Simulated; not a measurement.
**SiB₉H₄N₉: nudged elastic band (part 3 of 3)**

SiB₉H₄N₉ (slab, 23 atoms in the cell); DFT PBE-D3(BJ), scalar-relativistic, plane waves, PAW, PAW set soft_1, no spin polarisation; cutoff 420 eV, 2×2×1 k-mesh, Gaussian smearing of 0.02 eV. It belongs to a series of runs on one base structure; here: band between the two ends.

Geometry of the input (Å; fractional positions):
```
7.5300  0.0000  0.0000
-3.7650  6.5212  0.0000
0.0000  0.0000  12.0000
B  -0.0380  -0.0293  0.0712
N  0.1842  0.0819  0.0713
B  -0.0379  0.3043  0.0711
N  0.1842  0.4153  0.0711
B  -0.0380  0.6375  0.0715
N  0.1842  0.7486  0.0716
B  0.2953  -0.0292  0.0715
N  0.5175  0.0819  0.0714
B  0.2953  0.3041  0.0715
N  0.5175  0.4153  0.0718
B  0.2953  0.6375  0.0715
N  0.5175  0.7486  0.0715
B  0.6285  -0.0293  0.0713
N  0.8508  0.0819  0.0713
B  0.6286  0.3041  0.0716
N  0.8509  0.4152  0.0714
B  0.6286  0.6375  0.0716
N  0.8509  0.7486  0.0713
Si 0.8552  1.0810  0.3576
H  0.7189  1.1588  0.3182
H  0.7755  0.8672  0.3168
H  1.0675  1.2157  0.3152
H  0.8580  1.0813  0.4820
```

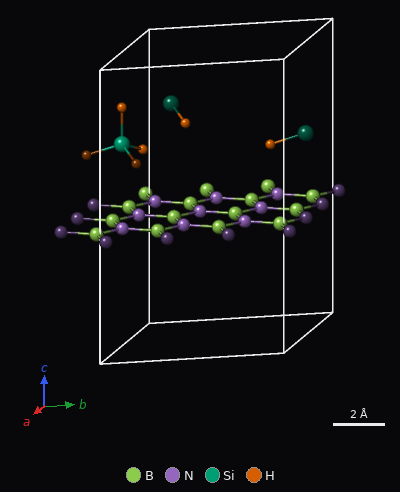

*The structure as given in the input (ball-and-stick view of the cell of the calculation, with the vacuum cut short, seen slightly off an axis; neighbours outside the cell are drawn fainter).*

Output, continued:
```
  k-point 2: bands = ["-19.5326", "-19.5284", "-18.5524", "-18.5509", "-17.0836", "-17.0833", "-17.0819", "-17.0805", "-16.9913", "-11.2893", "-10.4721", "-10.4693", "-10.4659", "-10.4656", "-10.0528", "-7.9395", "-7.9384", "-7.7294", "-7.7271", "-7.7265", "-7.7264", "-6.9571", "-6.9495", "-6.5568", "-6.3438", "-6.3420", "-5.7430", "-5.7413", "-5.6814", "-5.6449", "-5.1002", "-5.0262", "-4.9782", "-4.6584", "-4.6566", "-3.4960", "-3.4898", "-3.4841", "-3.4791", "-3.3275", "2.3007", "2.7257", "2.9276", "2.9489", "2.9840", "3.0335", "3.1012", "3.3332", "3.6613", "3.7421", "4.1923", "4.2800", "4.3928", "4.8219", "4.8802", "5.0853", "5.1373", "5.4428", "5.8727", "6.1771", "6.5901", "6.6803", "7.0315"]
  k-point 3: bands = ["-19.5326", "-19.5284", "-18.5523", "-18.5509", "-17.0836", "-17.0834", "-17.0819", "-17.0804", "-16.9913", "-11.2893", "-10.4720", "-10.4694", "-10.4659", "-10.4656", "-10.0529", "-7.9395", "-7.9384", "-7.7294", "-7.7269", "-7.7267", "-7.7264", "-6.9575", "-6.9489", "-6.5568", "-6.3438", "-6.3420", "-5.7433", "-5.7411", "-5.6829", "-5.6434", "-5.1038", "-5.0213", "-4.9795", "-4.6584", "-4.6565", "-3.4963", "-3.4898", "-3.4842", "-3.4787", "-3.3273", "2.3010", "2.7259", "2.9218", "2.9503", "2.9871", "3.0334", "3.0992", "3.3272", "3.6761", "3.7414", "4.1878", "4.2725", "4.3944", "4.8175", "4.8787", "5.1075", "5.1295", "5.4511", "5.8646", "6.1726", "6.6001", "6.6827", "7.0359"]
this run last wrote the band of iteration 9 to [file]; this run last wrote the band within `neb.f_tol` of iteration 7 to [file]
--- NEB band (5 images, 9 band iterations, 422 SCF iterations) ---
  forward barrier  = 0.018284 eV
  backward barrier = 0.018284 eV
  lagrangian_above_aufbau_ev (what the smearing adds, to first order; not taken off the barriers): saddle image +0.000000 eV, end points +0.000000 and +0.000000 eV
  climbing image's point = of a kind that is not told: the force calls were inconclusive, a negative curvature could not be distinguished from the path's own, the only one lies far off the path, or fixed occupations may fill a level only in part (lowest curvatures found: 0.00 and 0.06 eV/Å²)
  energies are F+E_penalty+E_count in eV, relative to image 0
  image     s (Å)  Δ vs image 0  max|band force component| (eV/Å)
      0    0.0000      0.000000                                 —
      1    1.4041      0.013457                          1.667e-2
  *   2    2.8082      0.018284                          1.575e-2
      3    4.2436      0.012768                          2.132e-2
      4    5.6789     -0.000000                                 —
  climbing-image geometry (image 2):
  cell:  # Å, volume = 589.2530 Å³
    - [7.53, 0.0, 0.0]
    - [-3.765, 6.521171, 0.0]
    - [0.0, 0.0, 12.0]
  atoms:
    - { symbol: B, position: [-0.04830036891550216, -0.05082872458701747, 0.06892689662689579] }
    - { symbol: N, position: [0.17394665249815985, 0.06038071785446542, 0.06882314044463407] }
    - { symbol: B, position: [-0.0483052956562357, 0.2826058617321096, 0.06913773110391899] }
    - { symbol: N, position: [0.17392427959279338, 0.39366159157582403, 0.0690523843542863] }
    - { symbol: B, position: [-0.04828104352518592, 0.6159070166037242, 0.06979329046256527] }
    - { symbol: N, position: [0.17394993673407844, 0.7270288849395221, 0.07003742371022095] }
    - { symbol: B, position: [0.2850571206856194, -0.05075060399627006, 0.06975028531056371] }
    - { symbol: N, position: [0.5072815165036714, 0.060349124356130324, 0.07003520521359774] }
    - { symbol: B, position: [0.28512112250558036, 0.28261454910251155, 0.06904623970562677] }
    - { symbol: N, position: [0.5072793175256067, 0.3936879061448393, 0.06957440584401883] }
    - { symbol: B, position: [0.28505147246077217, 0.6159025773497062, 0.06986530768761101] }
    - { symbol: N, position: [0.5072782900678112, 0.7270201119319275, 0.07006503439030137] }
    - { symbol: B, position: [0.6183949944029126, -0.05075990962884427, 0.06982736608658505] }
    - { symbol: N, position: [0.8406442323129506, 0.06035586484171806, 0.06899054757354006] }
    - { symbol: B, position: [0.6183927637671252, 0.28257979312928644, 0.06980440105182487] }
    - { symbol: N, position: [0.8406142362606305, 0.39368169537423875, 0.06965656732839359] }
    - { symbol: B, position: [0.6183970831890051, 0.6159072370571628, 0.0697814604528432] }
    - { symbol: N, position: [0.840616588823758, 0.7270198960796569, 0.06950633335748559] }
    - { symbol: Si, position: [1.0583878376475442, 1.158224665056774, 0.36443974638495497] }
    - { symbol: H, position: [0.9373430970204547, 1.2540078626398075, 0.3256609529045228] }
    - { symbol: H, position: [0.9641505870490159, 0.9442398906405047, 0.32127088829846834] }
    - { symbol: H, position: [1.2735072549086515, 1.280930302332328, 0.3232990575392332] }
    - { symbol: H, position: [1.0594291391407822, 1.1548437794698954, 0.48877803416790744] }
```

The last band as extended XYZ (Å, eV, eV/Å):
```
23
Lattice="7.5300 0.0000 0.0000 -3.7650 6.5212 0.0000 0.0000 0.0000 12.0000" Properties=species:S:1:pos:R:3:forces:R:3 image=0 energy=-5582.82496
B    -0.1756   -0.1909    0.8538   -0.0020  -0.0016   0.0003
N     1.0783    0.5342    0.8556    0.0008   0.0008   0.0032
B    -1.4314    1.9845    0.8536   -0.0017  -0.0018  -0.0031
N    -0.1765    2.7081    0.8527    0.0001  -0.0005   0.0075
B    -2.6865    4.1571    0.8580   -0.0029   0.0016  -0.0027
N    -1.4315    4.8817    0.8592    0.0004   0.0008   0.0051
B     2.3334   -0.1904    0.8581   -0.0005  -0.0007  -0.0018
N     3.5884    0.5342    0.8562   -0.0004  -0.0001  -0.0023
B     1.0784    1.9834    0.8577    0.0002  -0.0001  -0.0019
N     2.3335    2.7079    0.8616   -0.0009   0.0002   0.0034
B    -0.1765    4.1571    0.8578    0.0000   0.0011  -0.0037
N     1.0785    4.8818    0.8581   -0.0014   0.0006  -0.0017
B     4.8424   -0.1908    0.8553    0.0020   0.0004   0.0020
N     6.0984    0.5343    0.8552    0.0037  -0.0013  -0.0031
B     3.5885    1.9833    0.8593    0.0004   0.0001  -0.0004
N     4.8436    2.7079    0.8568    0.0004  -0.0003   0.0035
B     2.3335    4.1571    0.8594    0.0023   0.0009  -0.0003
N     3.5886    4.8817    0.8554    0.0015  -0.0013  -0.0039
Si    2.3699    7.0493    4.2913   -0.0049  -0.0279   0.0064
H     1.0501    7.5569    3.8186   -0.0065   0.0083  -0.0089
H     2.5750    5.6549    3.8021    0.0022   0.0097  -0.0044
H     3.4613    7.9280    3.7821    0.0043   0.0056  -0.0030
H     2.3902    7.0510    5.7835    0.0029   0.0055   0.0101
23
Lattice="7.5300 0.0000 0.0000 -3.7650 6.5212 0.0000 0.0000 0.0000 12.0000" Properties=species:S:1:pos:R:3:forces:R:3 image=1 energy=-5582.81150
B    -0.1795   -0.2507    0.8325    0.0016  -0.0010   0.0031
N     1.0747    0.4745    0.8323   -0.0007   0.0005   0.0023
B    -1.4355    1.9247    0.8363    0.0042   0.0014  -0.0006
N    -0.1805    2.6486    0.8338    0.0014  -0.0011  -0.0034
B    -2.6906    4.0974    0.8399    0.0033  -0.0004  -0.0016
N    -1.4355    4.8221    0.8444   -0.0001   0.0013   0.0005
B     2.3295   -0.2500    0.8432    0.0064  -0.0018  -0.0011
N     3.5849    0.4745    0.8495   -0.0016   0.0015  -0.0024
B     1.0744    1.9237    0.8375    0.0009   0.0036   0.0005
N     2.3293    2.6482    0.8452    0.0022   0.0001  -0.0006
B    -0.1805    4.0976    0.8435    0.0019   0.0004   0.0009
N     1.0747    4.8224    0.8479    0.0023   0.0006  -0.0008
B     4.8395   -0.2500    0.8469    0.0004  -0.0020  -0.0020
N     6.0955    0.4749    0.8392   -0.0039   0.0014  -0.0020
B     3.5845    1.9238    0.8463    0.0010  -0.0006   0.0002
N     4.8395    2.6483    0.8412    0.0004   0.0008   0.0009
B     2.3296    4.0974    0.8432   -0.0010  -0.0005  -0.0001
N     3.5846    4.8217    0.8340    0.0017   0.0040   0.0055
Si    3.0080    7.2626    4.3508    0.0131  -0.0053  -0.0004
H     1.6660    7.7896    3.9677   -0.0011  -0.0038   0.0032
H     3.1754    5.8766    3.8259   -0.0115  -0.0045   0.0003
H     4.0712    8.1399    3.7821   -0.0086   0.0029  -0.0024
H     3.1324    7.2445    5.8381   -0.0122   0.0025   0.0001
23
Lattice="7.5300 0.0000 0.0000 -3.7650 6.5212 0.0000 0.0000 0.0000 12.0000" Properties=species:S:1:pos:R:3:forces:R:3 image=2 energy=-5582.80667
B    -0.1723   -0.3315    0.8271   -0.0002   0.0008   0.0075
N     1.0825    0.3938    0.8259   -0.0012  -0.0018  -0.0001
B    -1.4278    1.8429    0.8297    0.0001  -0.0005  -0.0007
N    -0.1725    2.5671    0.8286    0.0006   0.0001   0.0012
B    -2.6824    4.0164    0.8375   -0.0002  -0.0004  -0.0014
N    -1.4274    4.7411    0.8404    0.0002   0.0001   0.0029
B     2.3376   -0.3310    0.8370    0.0000   0.0004  -0.0025
N     3.5926    0.3935    0.8404   -0.0001  -0.0005   0.0025
B     1.0829    1.8430    0.8286   -0.0003   0.0008   0.0002
N     2.3376    2.5673    0.8349   -0.0002  -0.0002   0.0009
B    -0.1724    4.0164    0.8384    0.0000  -0.0002  -0.0032
N     1.0826    4.7410    0.8408   -0.0002   0.0002   0.0020
B     4.8476   -0.3310    0.8379    0.0009   0.0005  -0.0019
N     6.1028    0.3936    0.8279    0.0007  -0.0002  -0.0032
B     3.5926    1.8428    0.8377    0.0002   0.0006   0.0005
N     4.8476    2.5673    0.8359   -0.0002   0.0004   0.0003
B     2.3376    4.0164    0.8374    0.0003  -0.0002  -0.0009
N     3.5926    4.7410    0.8341   -0.0001  -0.0007  -0.0035
Si    3.6089    7.5530    4.3733    0.0048   0.0158   0.0115
H     2.3369    8.1776    3.9079    0.0000  -0.0058  -0.0065
H     3.7050    6.1575    3.8553   -0.0045   0.0029  -0.0002
H     4.7668    8.3532    3.8796    0.0024  -0.0055  -0.0074
H     3.6295    7.5309    5.8653   -0.0027  -0.0067   0.0018
23
Lattice="7.5300 0.0000 0.0000 -3.7650 6.5212 0.0000 0.0000 0.0000 12.0000" Properties=species:S:1:pos:R:3:forces:R:3 image=3 energy=-5582.81219
B    -0.1706   -0.2525    0.8315   -0.0025  -0.0007   0.0042
N     1.0845    0.4731    0.8388    0.0018   0.0002  -0.0001
B    -1.4246    1.9216    0.8380   -0.0002   0.0040   0.0008
N    -0.1697    2.6465    0.8387   -0.0003  -0.0009  -0.0039
B    -2.6797    4.0956    0.8455   -0.0004  -0.0003  -0.0005
N    -1.4248    4.8205    0.8499   -0.0014   0.0004  -0.0031
B     2.3404   -0.2518    0.8474    0.0013  -0.0022  -0.0018
N     3.5950    0.4727    0.8496   -0.0003   0.0016  -0.0035
B     1.0855    1.9229    0.8381   -0.0051   0.0018  -0.0012
N     2.3404    2.6465    0.8418   -0.0003   0.0011  -0.0009
B    -0.1696    4.0957    0.8464   -0.0029   0.0003   0.0014
N     1.0853    4.8201    0.8452    0.0007   0.0021   0.0009
B     4.8504   -0.2519    0.8419   -0.0062  -0.0025  -0.0011
N     6.1051    0.4725    0.8281    0.0000   0.0009   0.0048
B     3.5954    1.9219    0.8465   -0.0012  -0.0005   0.0004
N     4.8506    2.6463    0.8462   -0.0020  -0.0003   0.0002
B     2.3404    4.0955    0.8413   -0.0031  -0.0002  -0.0019
N     3.5953    4.8201    0.8365   -0.0006   0.0030   0.0051
Si    4.2307    7.2699    4.3481   -0.0174  -0.0072  -0.0028
H     2.9543    7.7958    3.7843    0.0085   0.0072  -0.0046
H     4.4443    5.8744    3.8674    0.0144  -0.0046   0.0034
H     5.3652    8.1351    3.9123    0.0020  -0.0069   0.0043
H     4.1425    7.2718    5.8381    0.0151   0.0038  -0.0003
23
Lattice="7.5300 0.0000 0.0000 -3.7650 6.5212 0.0000 0.0000 0.0000 12.0000" Properties=species:S:1:pos:R:3:forces:R:3 image=4 energy=-5582.82496
B    -0.1776   -0.1908    0.8553    0.0020   0.0004   0.0020
N     1.0784    0.5343    0.8552    0.0037  -0.0013  -0.0031
B    -1.4315    1.9833    0.8593    0.0004   0.0001  -0.0004
N    -0.1764    2.7079    0.8568    0.0004  -0.0003   0.0035
B    -2.6865    4.1571    0.8594    0.0024   0.0009  -0.0003
N    -1.4314    4.8817    0.8554    0.0015  -0.0013  -0.0039
B     2.3344   -0.1909    0.8538   -0.0020  -0.0017   0.0003
N     3.5883    0.5342    0.8556    0.0008   0.0008   0.0032
B     1.0786    1.9845    0.8536   -0.0017  -0.0019  -0.0031
N     2.3335    2.7081    0.8527    0.0001  -0.0005   0.0075
B    -0.1765    4.1571    0.8580   -0.0029   0.0016  -0.0027
N     1.0785    4.8817    0.8592    0.0004   0.0008   0.0051
B     4.8434   -0.1904    0.8581   -0.0005  -0.0007  -0.0018
N     6.0984    0.5342    0.8562   -0.0004  -0.0001  -0.0023
B     3.5884    1.9834    0.8577    0.0002  -0.0001  -0.0019
N     4.8435    2.7079    0.8616   -0.0009   0.0002   0.0034
B     2.3335    4.1571    0.8578    0.0000   0.0011  -0.0037
N     3.5885    4.8818    0.8581   -0.0014   0.0006  -0.0017
Si    4.8799    7.0493    4.2913   -0.0049  -0.0279   0.0064
H     3.5601    7.5569    3.8186   -0.0065   0.0083  -0.0089
H     5.0850    5.6549    3.8021    0.0022   0.0097  -0.0044
H     5.9713    7.9280    3.7821    0.0043   0.0056  -0.0030
H     4.9002    7.0510    5.7835    0.0029   0.0055   0.0101
```

Run time: the PBE-D3(BJ) path search behind this (23 atoms in its input) took 8.7 min (wall time) on one thread of Arm Neoverse V1, with a peak memory of 1 GiB. Launch command: `dft run input.yaml --threads 1 --pin off --max-ram 3072MiB --backend cpu --events-out ev --progress --plain --runs-dir out`. The host was shared, and the program was a development build.
